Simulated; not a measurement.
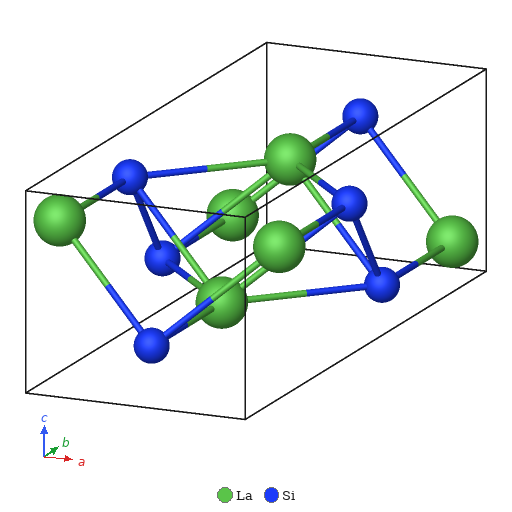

System: LaSi, space group Cmcm (No. 63) (cell built by us, not taken from a database). The picture shows the conventional cell.

Input of the run:
```
crystal:
  lattice:
    - [2.2500490909, -5.5818839444, 0.0]
    - [2.2500490909, 5.5818839444, 0.0]
    - [0.0, 0.0, 3.93900732]
  atoms:
    - { symbol: La, position: [0.8583409632, 0.1416590368, 0.25] }
    - { symbol: La, position: [0.1416590368, 0.8583409632, 0.75] }
    - { symbol: Si, position: [0.5675240453, 0.4324759547, 0.25] }
    - { symbol: Si, position: [0.4324759547, 0.5675240453, 0.75] }
basis:
  ecutwfc: 420
  ecutrho_ratio: 4
kpoints:
  mp_grid: { grid: [8, 8, 8] }
hamiltonian:
  xc: pbesol
scf:
  occupations: { method: gaussian, width: 0.15 }
output: {}
phonons:
  method: fd
  supercell: [2, 2, 2]
  qpath:
    path:
      - [[0.0, 0.0, 0.0], [-0.5, 0.5, 0.0], [-0.2906221, 0.7093779, 0.0]]
      - [[0.2906221, 0.2906221, 0.0], [0.0, 0.0, 0.0], [0.0, 0.0, 0.5], [0.2906221, 0.2906221, 0.5]]
      - [[-0.2906221, 0.7093779, 0.5], [-0.5, 0.5, 0.5], [-0.5, 0.5, 0.0]]
      - [[0.0, 0.0, 0.0], [0.0, 0.5, 0.0], [0.0, 0.5, 0.5], [0.0, 0.0, 0.5], [-0.5, 0.5, 0.5]]
    npoints: 6
  temperatures: { t_min: 0, t_max: 1000, t_step: 100 }
```

Run as:
```bash
dft run input.yaml --threads 4 --pin off --max-ram 8192MiB --backend cpu --events-out ev --progress --plain --runs-dir out
```

How it was computed, with an electronic-structure code: plane-wave density functional theory, PAW datasets, Gaussian smearing 0.15 eV: harmonic lattice thermodynamics at fixed volume from displacements in the supercell given; kB is Boltzmann's constant. Level: PBEsol, no spin polarisation.

- PAW set: soft_2
- wave cutoff: 420 eV
- symmetry use: detected
- k mesh of unit cell: 8×8×8
- supercell: (2, 2, 2)

Describe the result: the phonon free energy and phonon entropy against temperature. The temperature takes the values 100, 200, 300, 400, 500, 600, 700, 800, 900, 1000 K.

The phonon free energy falls from 27 meV/atom at temperature 100 K to −394 meV/atom at 1000 K. The phonon entropy rises from 1.396 kB/atom at temperature 100 K to 7.589 kB/atom at 1000 K. The zero point phonon energy is 31.9 meV/atom.

```csv
temperature (K),phonon free energy (meV/atom),phonon entropy (kB/atom)
100,27,1.396
200,8,2.970
300,-22,4.070
400,-61,4.889
500,-106,5.538
600,-156,6.074
700,-211,6.529
800,-269,6.925
900,-330,7.276
1000,-394,7.589
```

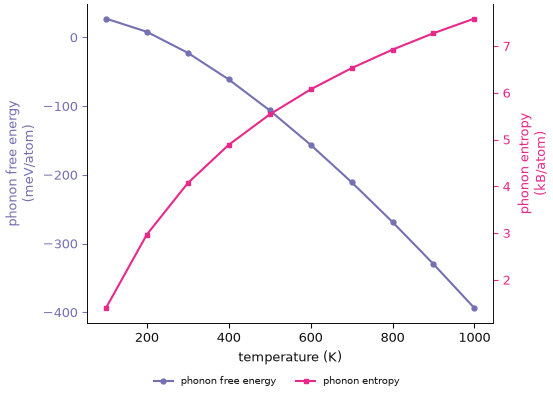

Limits of the calculation: a metal or a gap under 0.1 eV, low and unstable modes depend on mesh and smearing.

The PBEsol phonon run behind this took 4.8 min of wall time on 4 threads of Intel Xeon Platinum 8488C (Sapphire Rapids), with a peak memory of 5.3 GiB. The host was shared, so the time is rough. The program was a development build.
